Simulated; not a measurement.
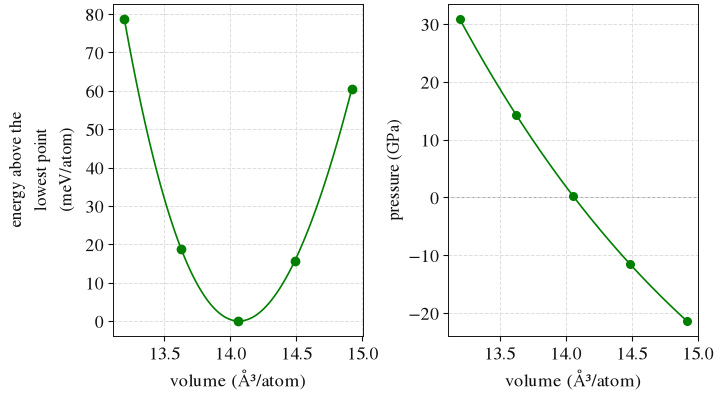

Caption: Energy above the lowest point and pressure against volume for Os, space group Fm-3m (No. 225) (one of a set of cubic test structures, which need not be the stable phase).

A third-order Birch–Murnaghan fit gives V0 = 14.06 Å³/atom, B0 = 418 GPa and B′ = 4.7. The energy above the lowest point is 78.8 meV/atom at volume 13.20 Å³/atom and 60.4 meV/atom at 14.92 Å³/atom; the lowest computed point is at volume 14.06 Å³/atom (0.0 meV/atom). The pressure falls from 30.9 GPa at volume 13.20 Å³/atom to −21.4 GPa at 14.92 Å³/atom, and changes sign near 14.07 Å³/atom.

Method: equation of state of a cubic crystal from periodic Kohn-Sham density functional theory without spin, third-order Birch-Murnaghan fit to the free energies; pressure of the converged LAPW basis (development build). Level: r2SCAN.

structure type fcc; atoms in cell 1; space group number 225; lattice centring face-centred primitive; k mesh 15×15×15; occupation method Fermi–Dirac; occupation width 0.1 eV; datasets all-electron LAPW; density tolerance 1e−09 eV; bands 28; nucleus point; search for lower states default.

Keep in mind: cubic model structure, not the ambient form; modest k-mesh, values are not fully converged in k.
